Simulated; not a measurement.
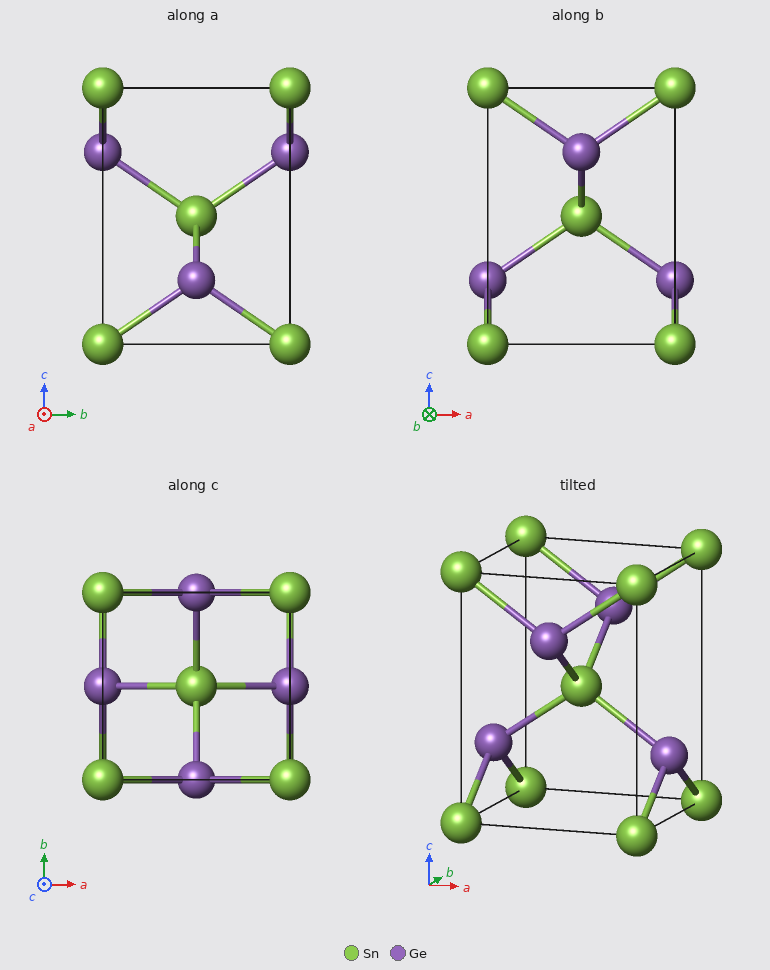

Crystal structure, ball-and-stick style, seen along the a axis, along the b axis, along the c axis and slightly off an axis. Thin lines show the conventional unit cell, with boundary atoms drawn in all their periodic places.

Lattice parameters: a = 4.4780 Å, b = 4.4780 Å, c = 6.1312 Å, α = 90.000°, β = 90.000°, γ = 90.000°.

> Write down what is shown as a CIF with its space group and independent sites.

```cif
data_structure
_symmetry_space_group_name_H-M 'I -4 m 2'
_symmetry_Int_Tables_number 119
_cell_length_a 4.4780
_cell_length_b 4.4780
_cell_length_c 6.1312
_cell_angle_alpha 90.000
_cell_angle_beta 90.000
_cell_angle_gamma 90.000
_cell_volume 122.95
loop_
_atom_site_label
_atom_site_type_symbol
_atom_site_symmetry_multiplicity
_atom_site_Wyckoff_symbol
_atom_site_fract_x
_atom_site_fract_y
_atom_site_fract_z
_atom_site_occupancy
Sn1 Sn 2 a 0.0000 0.0000 0.0000 1
Ge1 Ge 2 c 0.5000 0.0000 0.7500 1
```

The model was built from a structure type filled with these elements by a generator (whether the compound takes this form wasn't checked). The cell was then strained or its atoms displaced on purpose. The program was used for an electronic-structure calculation on it.

Time and hardware: the HSE06 single point behind this (2 atoms in its input) took 34 s (wall time) on 4 threads (processor not recorded). Launch command: `dft run input.yaml --threads 4 --pin off --max-ram 3686MiB --backend cpu --events-out ev --progress --plain --runs-dir out`. The program was a development build.
